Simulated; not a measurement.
System: Ge (space group Pm-3m).

Method: plane-wave DFT, scalar-relativistic PAW made under PBE with cores redone for the functional, no dispersion; the given relaxed cell is scaled uniformly, energy at zero smearing counts from the unscaled cell, pressure at the given Fermi-Dirac smearing is positive in compression. All runs: no spin polarisation.

wave cutoff 420 eV; smearing width 0.1 eV; k mesh 13×13×13.

V(given) differs: LDA 18.54 Å³/atom, revPBE 20.35 Å³/atom, PBEsol 19.01 Å³/atom, RPBE 20.49 Å³/atom.

Predict the energy change per atom against V/V(given), with one curve for each functional. The cases: LDA; revPBE; PBEsol; RPBE.

The fitted equilibrium volumes, smallest first, are LDA 18.52, PBEsol 18.99, revPBE 20.30, RPBE 20.45 Å³/atom. The fitted bulk moduli, smallest first, are RPBE 62.9, revPBE 64.3, PBEsol 78.6, LDA 82.9 GPa.

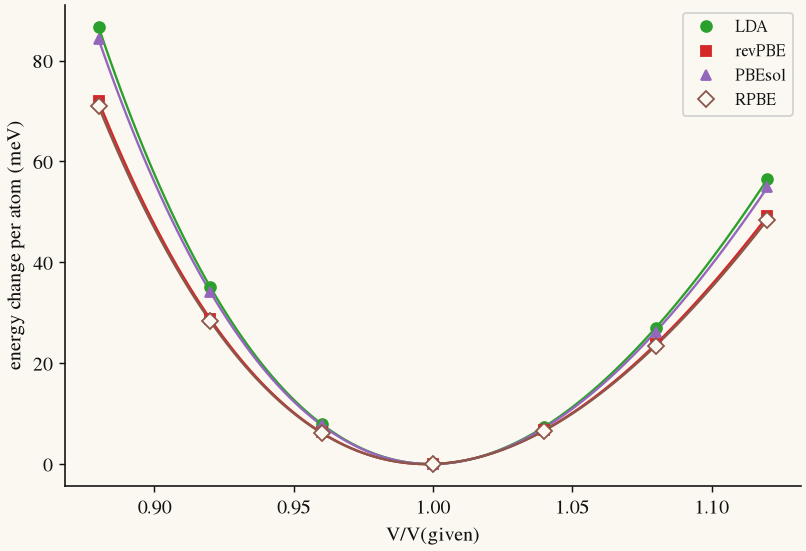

Run times: 28 timed runs behind this took 0.54 to 1.4 s of wall time each (median 0.73 s), on 2 threads of Arm Neoverse V1 or Arm Neoverse V2 (where recorded). Some hosts were shared, and the program was a development build.
